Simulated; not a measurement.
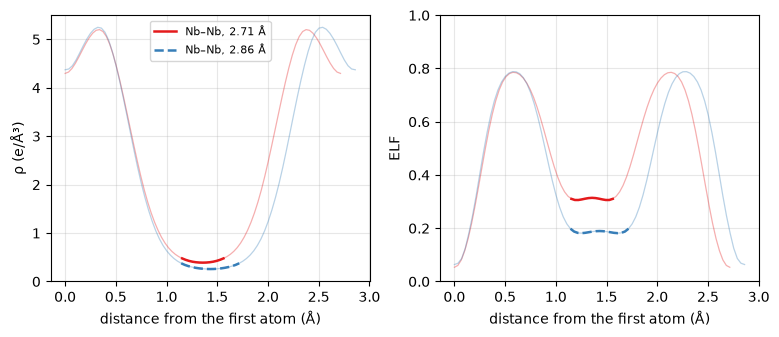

The picture shows: Nb. Valence charge density (pseudo) and electron localisation function along straight lines between neighbouring atoms. Thin, pale parts lie inside the atomic spheres.

Space group P6/mmm; set up as Nb, omega (AlB2-type); a generated structure, not necessarily the stable one; a base cell at its own volume; computed without spin polarisation.

Method: DFT, BLYP, plane waves (420 eV) with PAW, scalar-relativistic.

In a PAW calculation such maps are meaningful between the atoms, not at the nuclei.

Input file:

```
crystal:
  lattice:
    - [4.9551073367, 0.0, 0.0]
    - [-2.4775536684, 4.2912488321, 0.0]
    - [0.0, 0.0, 2.7149448905]
  atoms:
    - { symbol: Nb, position: [1.0, 0.0, 0.0] }
    - { symbol: Nb, position: [0.3333333333, 0.6666666667, 0.5] }
    - { symbol: Nb, position: [0.6666666667, 0.3333333333, 0.5] }
hamiltonian:
  xc: blyp
  pseudopotentials:
    kind: paw
    paw:
      Nb: "pseudopotentials/Nb.paw"
basis:
  ecutwfc: 420
  fft_grid_basis: typed
kpoints:
  mp_grid: { grid: [8, 8, 13], shift: [0, 0, 0] }
magnetization:
  spin_polarized: false
scf:
  occupations: { method: fermi_dirac, width: 0.1 }
  lower_state_search: "off"
output:
  stress: true
  write_density: true
  write_potential: true
  elf: true
  volumetric_format: npy
```

Command:

```sh
dft run input.yaml --threads 2 --pin off --max-ram 5120MiB --backend cpu --events-out ev --progress --plain --runs-dir out
```

Below, planes, directions and counts refer to the conventional cell (a = 4.96 Å, b = 4.96 Å, c = 2.71 Å, α = 90.00°, β = 90.00°, γ = 120.00°).

What can be read from the curves?

Answer. Nb–Nb (2.71 Å): ρ is about 0.39 e/Å³ halfway; the ELF is about 0.30 at the midpoint.
Nb–Nb (2.86 Å): ρ is about 0.26 e/Å³ halfway; the ELF is about 0.20 at the midpoint: no localised pair shows between them.

Cost: the BLYP equation of state behind this (3 atoms in its input) needed 3.3 s (wall time) on 2 threads of Arm Neoverse V1. The host was shared with other jobs. The program was a development build.
